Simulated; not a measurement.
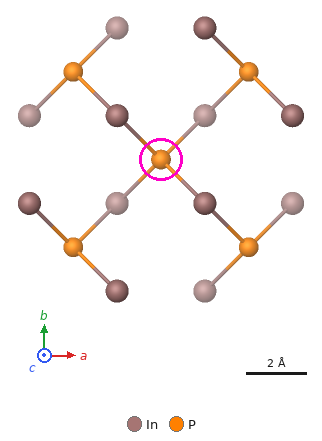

Perfect InP. A ball-and-stick model of the atoms within 5.4 Å of one point, in a slice 3.4 Å thick across the line of sight, seen along the c axis.

Computed with DFT, PBEsol, PAW, plane waves. Set-up: plane-wave cutoff 420 eV; k-point mesh 1 × 1 × 1; mesh shifted by (0.25, 0.25, 0.25); collinear spin. Fermi-Dirac smearing of 0.01 eV. The axes drawn are those of the host's conventional cell.

A phosphorus atom is replaced by chlorine at the ringed place, in charge state 0. The supercell has 64 sites, and the atoms are relaxed at the host's cell.

> How do the neighbours respond?

In the host the P atom has 4 In at 2.55 Å; the Cl atom ends with 4 In at 2.68 to 2.80 Å. Of the host's atoms, an indium atom moves furthest from its site, by 0.37 Å. The Cl atom itself moves about 0.25 Å from where it was put, the exact value depending on how a shift of the host is counted. The cell ends without a net magnetic moment.

The relaxed defect, seen from the same direction:

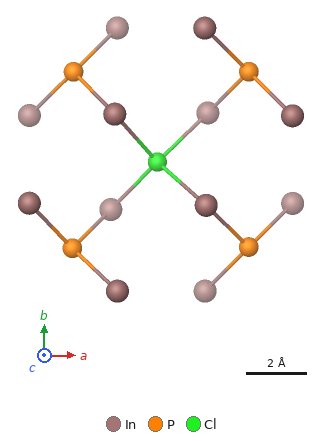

The PBEsol relaxation behind this (64 atoms in its input) needed 5 s of wall time on one NVIDIA GB200 GPU, with 8 threads of Arm Neoverse V2. The machine was shared, so the time is rough. The program was a development build.
